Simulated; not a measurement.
# Run report: Si16H, geometry relaxation (part 2 of 2)

The same run, continued: Si16H (defect cell, 17 atoms in the cell); DFT PBE, scalar-relativistic, plane waves, PAW, spin-polarised; cutoff 420 eV, 2×2×2 k-mesh, Fermi–Dirac smearing of 0.02 eV, collinear spins. It belongs to a series of runs on one base structure; here: start relaxed.

Geometry of the input (Å; fractional positions):
```
0.0000  5.4300  5.4300
5.4300  0.0000  5.4300
5.4300  5.4300  0.0000
Si 0.0000  0.0000  0.0000
Si 0.1250  0.1250  0.1250
Si -0.0000  0.0000  0.5000
Si 0.1250  0.1250  0.6250
Si -0.0000  0.5000  0.0000
Si 0.1250  0.6250  0.1250
Si -0.0000  0.5000  0.5000
Si 0.1250  0.6250  0.6250
Si 0.5000  -0.0000  0.0000
Si 0.6250  0.1250  0.1250
Si 0.5000  0.0000  0.5000
Si 0.6250  0.1250  0.6250
Si 0.5000  0.5000  0.0000
Si 0.6250  0.6250  0.1250
Si 0.5000  0.5000  0.5000
Si 0.6250  0.6250  0.6250
H  0.0674  0.8086  0.3088
```

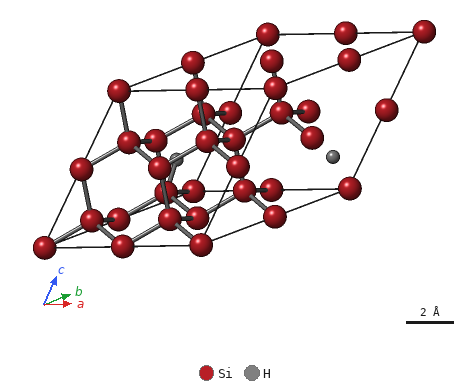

Figure 1. The geometry at step 11 of the log (ball-and-stick view of the cell of the calculation, seen at an oblique angle).

Log, continued
```
relax step   5: F+E_penalty+E_count = -10185.79387391 eV  Δ(F+E_penalty+E_count) = -6.532e-2 eV  max|allowed force component| = 5.072e-1 eV/Å  Δτ_max = 0.1960 Å  (7 SCF iters, dr2 threshold 1.00e-4 eV, accepted)
preconditioner: auto → Resta (q_TF=auto, 2.092 Å⁻¹)  ε∞=5.3  [insulator: Δε(μ)=0.298 eV  Ē_g=8.074 eV  σ=0.020 eV  W_gap=1.00  n_scr=58 (ndim 8)  ℏωp=16.7 eV  f_vac=0.000  D(μ)=0.01/eV (n_scr^D=0)  ε∞_Penn≈5.3]
spin=Collinear: Resta preconditioning applied to the charge; magnetization (m = ρ↑ − ρ↓) channel mixes plain (no charge-response kernel on spin).
the starting moments were not kept: the SCF closed with an absolute magnetisation of 3.2e-4 μB, where they sum to 1 μB in size (1 site). That is at most 0.1 of that sum. Measured as dr2_m measures the in/out step, that magnetisation stands 2.9e-9 eV from none, at or under the dr2_threshold of 1.0e-4 eV: it is no larger than a step whose dr2_m would equal this threshold.
  greatest PAW one-centre occupation: 0.639 electrons in one spin orbital (limit 2), on the Si atom at site 3 (counted from 0), in its partial waves of l = 0
relax step   6: F+E_penalty+E_count = -10185.82585314 eV  Δ(F+E_penalty+E_count) = -3.198e-2 eV  max|allowed force component| = 7.477e-2 eV/Å  Δτ_max = 0.1307 Å  (6 SCF iters, dr2 threshold 1.00e-4 eV, accepted)
preconditioner: auto → Resta (q_TF=auto, 2.092 Å⁻¹)  ε∞=5.3  [insulator: Δε(μ)=0.322 eV  Ē_g=8.074 eV  σ=0.020 eV  W_gap=1.00  n_scr=58 (ndim 8)  ℏωp=16.7 eV  f_vac=0.000  D(μ)=0.01/eV (n_scr^D=0)  ε∞_Penn≈5.3]
spin=Collinear: Resta preconditioning applied to the charge; magnetization (m = ρ↑ − ρ↓) channel mixes plain (no charge-response kernel on spin).
the starting moments were not kept: the SCF closed with an absolute magnetisation of 4.7e-6 μB, where they sum to 1 μB in size (1 site). That is at most 0.1 of that sum. Measured as dr2_m measures the in/out step, that magnetisation stands 5.8e-13 eV from none, at or under the dr2_threshold of 1.0e-7 eV: it is no larger than a step whose dr2_m would equal this threshold.
relax step   7: F+E_penalty+E_count = -10185.82585319 eV  Δ(F+E_penalty+E_count) = -4.981e-8 eV  max|allowed force component| = 7.480e-2 eV/Å  Δτ_max = 0.0000 Å  (4 SCF iters, accepted)
preconditioner: auto → Resta (q_TF=auto, 2.092 Å⁻¹)  ε∞=5.3  [insulator: Δε(μ)=0.359 eV  Ē_g=8.071 eV  σ=0.020 eV  W_gap=1.00  n_scr=58 (ndim 8)  ℏωp=16.7 eV  f_vac=0.000  D(μ)=0.00/eV (n_scr^D=0)  ε∞_Penn≈5.3]
spin=Collinear: Resta preconditioning applied to the charge; magnetization (m = ρ↑ − ρ↓) channel mixes plain (no charge-response kernel on spin).
the starting moments were not kept: the SCF closed with an absolute magnetisation of 6.2e-6 μB, where they sum to 1 μB in size (1 site). That is at most 0.1 of that sum. Measured as dr2_m measures the in/out step, that magnetisation stands 1.2e-12 eV from none, at or under the dr2_threshold of 1.0e-7 eV: it is no larger than a step whose dr2_m would equal this threshold.
  greatest PAW one-centre occupation: 0.641 electrons in one spin orbital (limit 2), on the Si atom at site 3 (counted from 0), in its partial waves of l = 0
relax step   8: F+E_penalty+E_count = -10185.84242423 eV  Δ(F+E_penalty+E_count) = -1.657e-2 eV  max|allowed force component| = 9.425e-2 eV/Å  Δτ_max = 0.1963 Å  (9 SCF iters, accepted)
preconditioner: auto → Resta (q_TF=auto, 2.092 Å⁻¹)  ε∞=5.3  [insulator: Δε(μ)=0.459 eV  Ē_g=8.074 eV  σ=0.020 eV  W_gap=1.00  n_scr=58 (ndim 8)  ℏωp=16.7 eV  f_vac=0.000  D(μ)=0.00/eV (n_scr^D=0)  ε∞_Penn≈5.3]
spin=Collinear: Resta preconditioning applied to the charge; magnetization (m = ρ↑ − ρ↓) channel mixes plain (no charge-response kernel on spin).
the starting moments were not kept: the SCF closed with an absolute magnetisation of 1.1e-4 μB, where they sum to 1 μB in size (1 site). That is at most 0.1 of that sum. Measured as dr2_m measures the in/out step, that magnetisation stands 4.3e-10 eV from none, at or under the dr2_threshold of 8.9e-6 eV: it is no larger than a step whose dr2_m would equal this threshold.
relax step   9: F+E_penalty+E_count = -10185.84495905 eV  Δ(F+E_penalty+E_count) = -2.535e-3 eV  max|allowed force component| = 9.973e-2 eV/Å  Δτ_max = 0.2000 Å  (7 SCF iters, dr2 threshold 8.88e-6 eV, accepted)
preconditioner: auto → Resta (q_TF=auto, 2.092 Å⁻¹)  ε∞=5.3  [insulator: Δε(μ)=0.542 eV  Ē_g=8.074 eV  σ=0.020 eV  W_gap=1.00  n_scr=58 (ndim 8)  ℏωp=16.7 eV  f_vac=0.000  D(μ)=0.00/eV (n_scr^D=0)  ε∞_Penn≈5.3]
spin=Collinear: Resta preconditioning applied to the charge; magnetization (m = ρ↑ − ρ↓) channel mixes plain (no charge-response kernel on spin).
the starting moments were not kept: the SCF closed with an absolute magnetisation of 8.7e-5 μB, where they sum to 1 μB in size (1 site). That is at most 0.1 of that sum. Measured as dr2_m measures the in/out step, that magnetisation stands 3.2e-10 eV from none, at or under the dr2_threshold of 9.9e-6 eV: it is no larger than a step whose dr2_m would equal this threshold.
  greatest PAW one-centre occupation: 0.642 electrons in one spin orbital (limit 2), on the Si atom at site 3 (counted from 0), in its partial waves of l = 0
relax step  10: F+E_penalty+E_count = -10185.85111627 eV  Δ(F+E_penalty+E_count) = -6.157e-3 eV  max|allowed force component| = 3.542e-2 eV/Å  Δτ_max = 0.0680 Å  (6 SCF iters, dr2 threshold 9.95e-6 eV, accepted)
preconditioner: auto → Resta (q_TF=auto, 2.092 Å⁻¹)  ε∞=5.3  [insulator: Δε(μ)=0.553 eV  Ē_g=8.074 eV  σ=0.020 eV  W_gap=1.00  n_scr=58 (ndim 8)  ℏωp=16.7 eV  f_vac=0.000  D(μ)=0.00/eV (n_scr^D=0)  ε∞_Penn≈5.3]
spin=Collinear: Resta preconditioning applied to the charge; magnetization (m = ρ↑ − ρ↓) channel mixes plain (no charge-response kernel on spin).
the starting moments were not kept: the SCF closed with an absolute magnetisation of 1.8e-5 μB, where they sum to 1 μB in size (1 site). That is at most 0.1 of that sum. Measured as dr2_m measures the in/out step, that magnetisation stands 1.3e-11 eV from none, at or under the dr2_threshold of 1.0e-7 eV: it is no larger than a step whose dr2_m would equal this threshold.
relax step  11: F+E_penalty+E_count = -10185.85111627 eV  Δ(F+E_penalty+E_count) = -7.585e-9 eV  max|allowed force component| = 3.541e-2 eV/Å  Δτ_max = 0.0000 Å  (3 SCF iters, accepted)
Magnetization: 0.0000 μB (32.5000 up, 32.5000 down)
Absolute magnetization: 0.0000 μB (∫|ρ↑−ρ↓|, with the PAW one-centre terms)
Spin contamination: 0.0000 ħ² per cell (⟨S²⟩ above its minimum at these occupations)
Per-site moments (μB) at R_I (Å): [(-2.2604963578480926e-7, 0.8115356185600331), (1.5340412954463714e-7, 0.9663247339205724), (5.547046667932107e-8, 0.9657122272729413), (-2.1553979152406885e-8, 0.9646324868578332), (6.785166039272774e-8, 0.9684578052772896), (-5.2117926662929615e-8, 0.7023992187760834), (-1.8291432934017928e-7, 0.8136939046370709), (-3.638833509563016e-8, 0.9657122272729413), (-2.3225787699165662e-8, 0.9677639123442655), (2.2533088426655084e-7, 0.9664953557626381), (-8.883124658165604e-10, 0.9658464664814223), (4.2009840869122454e-8, 0.9677639123442655), (-3.3309601157285085e-8, 0.9684726977369912), (-4.69337375376775e-9, 0.9684578052772896), (-3.57327671348527e-8, 0.9680815142358639), (-1.8678789249513073e-8, 0.9658464664814223), (1.255647558961164e-6, 0.7023992187760834)]
Free energy (F): -10185.851116 eV
[...]
Harris-Foulkes:  -10185.851116 eV  (|F-HF|=6.08e-10)
Internal energy: -10185.851116 eV  (E = F + TS)
E sigma→0 (E₀):  -10185.851116 eV
Entropy (-TS):   -0.000000 eV (-0.000 meV/atom)
Fermi energy:    6.651684 eV
--- Per-component energies (eV) ---
  E_band       = 80.251896
  E_kinetic    = 666.942486
  E_local      = -447.901595  (includes V_loc(G=0)·N_el)
  E_nonlocal   = 416.573805
  E_hartree    = 123.774987
  E_xc         = -893.536911
  E_vxc        = -761.743887  (∫ρ·V_xc dr)
  E_paw        = -8206.024713  (= ΣΔE_a)
  E_vpaw       = -41.167865  (= ΣTr[D̂ρ^β])
  E_aug_tail   = -0.000994  (compensation charges beyond the density's cutoff)
  E_ewald      = -1845.678182
  E_smearing   = -0.000000  (= −TS)
  E_closure    = 0.000000  (closes the sum)
  Σ components = -10185.851116   (vs F -10185.851116, Δ=0.00e0)
--- Forces (eV/Å), atoms counted from 1 ---
  atom   1  Si     0.01367432     0.01865997    -0.01560675
  atom   2  Si     0.00186382    -0.01099371     0.00421082
  atom   3  Si     0.00038327    -0.01293224     0.00917153
  atom   4  Si    -0.03540846     0.00931919    -0.00430780
  atom   5  Si     0.00094524     0.01198888    -0.01893486
  atom   6  Si     0.00082661     0.00143459     0.00317456
  atom   7  Si     0.01639169    -0.02055800     0.01970144
  atom   8  Si    -0.00966079     0.00342780    -0.00198999
  atom   9  Si     0.00230021     0.00032602     0.00442545
  atom  10  Si     0.00480926    -0.00072876     0.00526219
  atom  11  Si    -0.00053126    -0.01033131     0.01138974
  atom  12  Si    -0.00506377    -0.00656443     0.00447252
  atom  13  Si     0.00187117     0.01449400    -0.01658908
  atom  14  Si     0.01098330    -0.00389705     0.00010458
  atom  15  Si     0.00483997     0.00608897    -0.00203133
  atom  16  Si    -0.00816657    -0.00169036    -0.00235261
  atom  17  H     -0.00005806     0.00195624    -0.00009938
  max |Σ_I F_I| component: 1.04e-6 eV/Å
--- Relaxed structure (11 steps of the walk, 11 accepted, 0 SCFs on fresh bases) ---
  F+E_penalty+E_count = -10185.85111627 eV   max|allowed force component| = 3.541e-2 eV/Å
  atoms:
    - { symbol: Si, position: [0.004668727732673954, 0.005783194825005068, -0.00043309348948232084] }
    - { symbol: Si, position: [0.13115704647909956, 0.12627925357496153, 0.12774939490379025] }
    - { symbol: Si, position: [0.006371447616678964, 0.0005532203665675785, 0.5013657075672031] }
    - { symbol: Si, position: [0.13096541696137806, 0.1264005513263132, 0.6264906002670235] }
    - { symbol: Si, position: [0.0037662230984548684, 0.5019591024684034, 0.0012931710735228918] }
    - { symbol: Si, position: [0.1318224393917807, 0.6260453225633625, 0.1253702005896289] }
    - { symbol: Si, position: [0.005225501637453667, 0.49935325681393045, 0.5050924024684137] }
    - { symbol: Si, position: [0.1316230429465607, 0.6271717553129879, 0.6259886026839712] }
    - { symbol: Si, position: [0.5055638217425396, 0.0034901888932398206, 5.3167725025837775e-5] }
    - { symbol: Si, position: [0.6295599102524849, 0.12645872606620073, 0.1275286662389648] }
    - { symbol: Si, position: [0.5066001883937361, 0.0005680879527374394, 0.5012100678500713] }
    - { symbol: Si, position: [0.6319901906441021, 0.12489268632291672, 0.6258934200261309] }
    - { symbol: Si, position: [0.5081516172023866, 0.5020930557044196, 0.0012680238775030217] }
    - { symbol: Si, position: [0.6293427968794196, 0.6282938469687598, 0.12830636906421367] }
    - { symbol: Si, position: [0.5060891466664145, 0.4991834124750446, 0.5034890882853746] }
    - { symbol: Si, position: [0.6301353536807338, 0.6271345448595608, 0.6259955392503973] }
    - { symbol: H, position: [-0.025614571325897006, 0.7829122935055888, 0.282090471618249] }
```

Trajectory as extended XYZ (Å, eV, eV/Å), 6 of the 11 frames kept, from step=1 to step=11
```
17
Lattice="0.0000 5.4300 5.4300 5.4300 0.0000 5.4300 5.4300 5.4300 0.0000" Properties=species:S:1:pos:R:3:forces:R:3 step=1 energy=-10185.60270
Si    0.0000    0.0000    0.0000   -0.0083   0.1161   0.0260
Si    1.3575    1.3575    1.3575    0.0131   0.0029  -0.1240
Si    2.7150    2.7150    0.0000   -0.1099   0.0189   0.0193
Si    4.0725    4.0725    1.3575   -0.0225   0.0072   0.0066
Si    2.7150    0.0000    2.7150    0.0056  -0.0255  -0.0259
Si    4.0725    1.3575    4.0725    0.1346   0.0008   0.0013
Si    5.4300    2.7150    2.7150   -0.0084   0.0256   0.1164
Si    6.7875    4.0725    4.0725    0.0132  -0.1242   0.0033
Si    0.0000    2.7150    2.7150   -0.0618   0.0542  -0.0040
Si    1.3575    4.0725    4.0725    0.0573  -0.0002  -0.0646
Si    2.7150    5.4300    2.7150   -0.0103   0.0128   0.0129
Si    4.0725    6.7875    4.0725    0.0024  -0.0538  -0.0540
Si    2.7150    2.7150    5.4300    0.0063   0.0647   0.0645
Si    4.0725    4.0725    6.7875    0.0149  -0.0128  -0.0127
Si    5.4300    5.4300    5.4300   -0.0621  -0.0040   0.0543
Si    6.7875    6.7875    6.7875    0.0576  -0.0647  -0.0002
H     6.0671    2.0426    4.7566   -0.0217  -0.0181  -0.0192
17
Lattice="0.0000 5.4300 5.4300 5.4300 0.0000 5.4300 5.4300 5.4300 0.0000" Properties=species:S:1:pos:R:3:forces:R:3 step=3 energy=-10185.63290
Si    0.0137    0.0170    0.0059    0.0750  -0.1568   0.0400
Si    1.3618    1.3714    1.3504    0.0279   0.0178   0.1973
Si    2.7119    2.7174    0.0029    0.1533  -0.0296  -0.0311
Si    4.0840    4.0721    1.3574    0.0086  -0.0109  -0.0179
Si    2.7128    0.0127    2.7280   -0.0953  -0.0248  -0.0197
Si    4.0957    1.3688    4.0843   -0.0777   0.0567   0.0607
Si    5.4436    2.7205    2.7324    0.0778   0.0346  -0.1493
Si    6.7918    4.0651    4.0869    0.0338   0.2001   0.0193
Si   -0.0041    2.7309    2.7180    0.0731  -0.0964   0.0205
Si    1.3750    4.0804    4.0675   -0.0730   0.0014   0.0437
Si    2.7305    5.4292    2.7146    0.0257  -0.0218  -0.0225
Si    4.0779    6.7844    4.0697    0.0073   0.0878   0.0869
Si    2.7266    2.7328    5.4481    0.0027  -0.0582  -0.0581
Si    4.0715    4.0880    6.8034   -0.0271   0.0279   0.0283
Si    5.4258    5.4327    5.4463    0.0724   0.0203  -0.0961
Si    6.8051    6.7821    6.7959   -0.0714   0.0435   0.0021
H     5.9435    1.9372    4.6449   -0.2131  -0.0916  -0.1041
17
Lattice="0.0000 5.4300 5.4300 5.4300 0.0000 5.4300 5.4300 5.4300 0.0000" Properties=species:S:1:pos:R:3:forces:R:3 step=5 energy=-10185.79387
Si    0.0398    0.0130    0.0401   -0.0271  -0.2873   0.1343
Si    1.3787    1.3900    1.3766    0.0005   0.0492   0.1206
Si    2.7262    2.7291    0.0149    0.1057  -0.0222  -0.0264
Si    4.1021    4.0815    1.3661    0.0808  -0.0303  -0.0225
Si    2.7252    0.0189    2.7334    0.0375   0.0005   0.0028
Si    4.1226    1.3848    4.1011   -0.5072  -0.0128  -0.0141
Si    5.4696    2.7546    2.7289   -0.0234   0.1436  -0.2942
Si    6.8095    4.0919    4.1056   -0.0039   0.1186   0.0462
Si    0.0062    2.7369    2.7362    0.0744  -0.0505   0.0424
Si    1.3883    4.0895    4.0775   -0.0544   0.0055   0.0536
Si    2.7457    5.4356    2.7218   -0.0044   0.0091   0.0074
Si    4.0846    6.7972    4.0828   -0.0058   0.0600   0.0620
Si    2.7435    2.7430    5.4585    0.0345  -0.0539  -0.0517
Si    4.0871    4.0972    6.8130    0.0099   0.0058   0.0039
Si    5.4360    5.4506    5.4527    0.0781   0.0425  -0.0510
Si    6.8186    6.7916    6.8055   -0.0583   0.0548   0.0059
H     5.6833    1.7371    4.4419    0.2632  -0.0326  -0.0191
17
Lattice="0.0000 5.4300 5.4300 5.4300 0.0000 5.4300 5.4300 5.4300 0.0000" Properties=species:S:1:pos:R:3:forces:R:3 step=7 energy=-10185.82585
Si    0.0225   -0.0091    0.0645    0.0345   0.0680  -0.0441
Si    1.3721    1.3869    1.3906    0.0282  -0.0196   0.0056
Si    2.7135    2.7327    0.0173   -0.0451  -0.0223  -0.0241
Si    4.0713    4.0887    1.3736   -0.0542   0.0023   0.0102
Si    2.7349    0.0094    2.7231    0.0557   0.0544   0.0578
Si    4.1131    1.3807    4.0967   -0.0748  -0.0184  -0.0269
Si    5.4528    2.7793    2.7065    0.0305  -0.0420   0.0673
Si    6.8028    4.1068    4.1013    0.0264   0.0011  -0.0210
Si    0.0176    2.7360    2.7549    0.0154  -0.0010   0.0143
Si    1.3847    4.0942    4.1001    0.0045  -0.0002  -0.0001
Si    2.7304    5.4525    2.7381   -0.0459   0.0335   0.0328
Si    4.0802    6.8114    4.0966   -0.0061  -0.0034  -0.0039
Si    2.7563    2.7439    5.4592    0.0135  -0.0149  -0.0116
Si    4.1116    4.0949    6.8098    0.0042   0.0115   0.0112
Si    5.4479    5.4699    5.4511    0.0156   0.0144  -0.0009
Si    6.8148    6.8145    6.8099    0.0047   0.0032  -0.0010
H     5.7406    1.6498    4.3633   -0.0071  -0.0665  -0.0655
17
Lattice="0.0000 5.4300 5.4300 5.4300 0.0000 5.4300 5.4300 5.4300 0.0000" Properties=species:S:1:pos:R:3:forces:R:3 step=9 energy=-10185.84496
Si    0.0309    0.0243    0.0517   -0.0347  -0.0317   0.0737
Si    1.3791    1.4010    1.4014    0.0316  -0.0018  -0.0087
Si    2.7170    2.7575    0.0373   -0.0099   0.0436   0.0099
Si    4.0743    4.1247    1.3957    0.0396  -0.0791   0.0105
Si    2.7474    0.0330    2.7455   -0.0192  -0.0292   0.0084
Si    4.0863    1.4098    4.1157   -0.0406  -0.0203  -0.0410
Si    5.4539    2.7789    2.7283   -0.0536   0.0175   0.0177
Si    6.8054    4.1189    4.1103    0.0363  -0.0185  -0.0081
Si    0.0205    2.7389    2.7682   -0.0161   0.0154  -0.0171
Si    1.3792    4.1089    4.1041   -0.0183  -0.0126   0.0132
Si    2.7141    5.4788    2.7578    0.0253   0.0010  -0.0321
Si    4.0694    6.8315    4.1123    0.0124   0.0089   0.0121
Si    2.7372    2.7742    5.4862    0.0239  -0.0067   0.0289
Si    4.1223    4.1162    6.8278   -0.0145   0.0157   0.0011
Si    5.4498    5.4874    5.4502   -0.0088  -0.0201   0.0180
Si    6.8053    6.8262    6.8213   -0.0176   0.0182   0.0041
H     5.7748    1.3324    4.1427    0.0641   0.0997  -0.0906
17
Lattice="0.0000 5.4300 5.4300 5.4300 0.0000 5.4300 5.4300 5.4300 0.0000" Properties=species:S:1:pos:R:3:forces:R:3 step=11 energy=-10185.85112
Si    0.0291    0.0230    0.0568    0.0137   0.0187  -0.0156
Si    1.3794    1.4059    1.3979    0.0019  -0.0110   0.0042
Si    2.7254    2.7570    0.0376    0.0004  -0.0129   0.0092
Si    4.0882    4.1130    1.3975   -0.0354   0.0093  -0.0043
Si    2.7327    0.0275    2.7461    0.0009   0.0120  -0.0189
Si    4.0802    1.3966    4.1152    0.0008   0.0014   0.0032
Si    5.4541    2.7710    2.7399    0.0164  -0.0206   0.0197
Si    6.8047    4.1138    4.1203   -0.0097   0.0034  -0.0020
Si    0.0192    2.7455    2.7642    0.0023   0.0003   0.0044
Si    1.3792    4.1110    4.1052    0.0048  -0.0007   0.0053
Si    2.7247    5.4724    2.7539   -0.0005  -0.0103   0.0114
Si    4.0768    6.8303    4.1099   -0.0051  -0.0066   0.0045
Si    2.7333    2.7661    5.4856    0.0019   0.0145  -0.0166
Si    4.1083    4.1140    6.8290    0.0110  -0.0039   0.0001
Si    5.4445    5.4820    5.4586    0.0048   0.0061  -0.0020
Si    6.8045    6.8208    6.8270   -0.0082  -0.0017  -0.0024
H     5.7830    1.3927    4.1121   -0.0001   0.0020  -0.0001
```

Key numbers

| quantity | value |
| --- | --- |
| outcome | converged |
| electrons treated | 65 |
| free energy | −10185.8511 eV |
| Fermi energy | 6.652 eV |
| net moment of the cell | 0.00 μB |
| integrated absolute moment | 0.00 μB |
| final volume | 320.21 Å³ |
| largest force (length of the vector) at the end | 0.037 eV/Å |
| hardware | 1 thread of Intel Xeon (Granite Rapids), 16 GiB of memory available, shared host |
| wall time | 79 s |
| peak memory | 0.75 GiB |

Remarks

Warnings of the run: starting moments were lost or changed. The input asks for low accuracy. The k-point mesh may be coarse for a cell of this size, so the results may not be converged.
